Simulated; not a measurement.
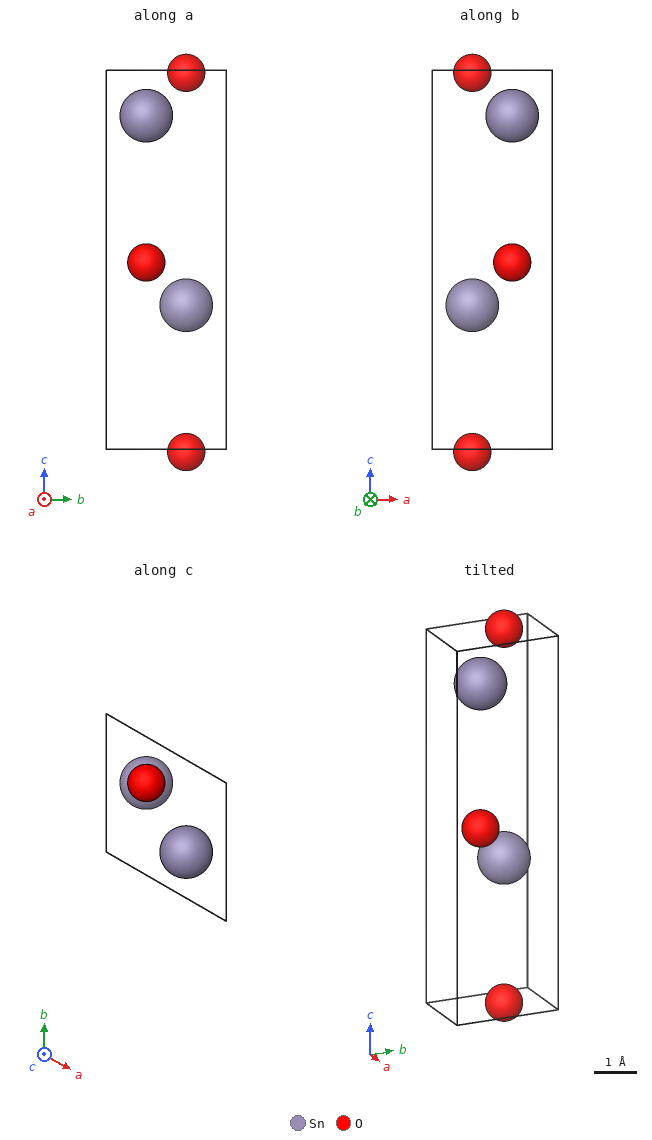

This spheres-only model is shown along the a axis, along the b axis, along the c axis and slightly off an axis. The wireframe shows the conventional unit cell.

Lattice parameters: a = 3.3604 Å, b = 3.3604 Å, c = 9.2160 Å, α = 90.000°, β = 90.000°, γ = 120.000°.

Convert the drawing into a CIF in P1 with every atom of the cell, with free fractional coordinates to two decimals.

Answer.
```cif
data_structure
_symmetry_space_group_name_H-M 'P 1'
_symmetry_Int_Tables_number 1
_cell_length_a 3.3604
_cell_length_b 3.3604
_cell_length_c 9.2160
_cell_angle_alpha 90.000
_cell_angle_beta 90.000
_cell_angle_gamma 120.000
_cell_volume 90.13
loop_
_atom_site_label
_atom_site_type_symbol
_atom_site_fract_x
_atom_site_fract_y
_atom_site_fract_z
_atom_site_occupancy
Sn1 Sn 0.3333 0.6667 0.38 1
Sn2 Sn 0.6667 0.3333 0.88 1
O1 O 0.3333 0.6667 0.99 1
O2 O 0.6667 0.3333 0.49 1
```

The starting point was a structure type filled with these elements by a generator (whether the compound takes this form wasn't checked). This is the structure after a relaxation with the program, DFT PBE, scalar-relativistic, plane waves, PAW.

Cost: the PBE cell relaxation behind this (4 atoms in its input) took 74 s of wall time on one thread of Arm Neoverse V1, with a peak memory of 0.35 GiB. Launch command: `dft run input.yaml --threads 1 --pin off --max-ram 2048MiB --backend cpu --events-out ev --progress --plain --runs-dir out`. The host was shared, and the program was a development build.
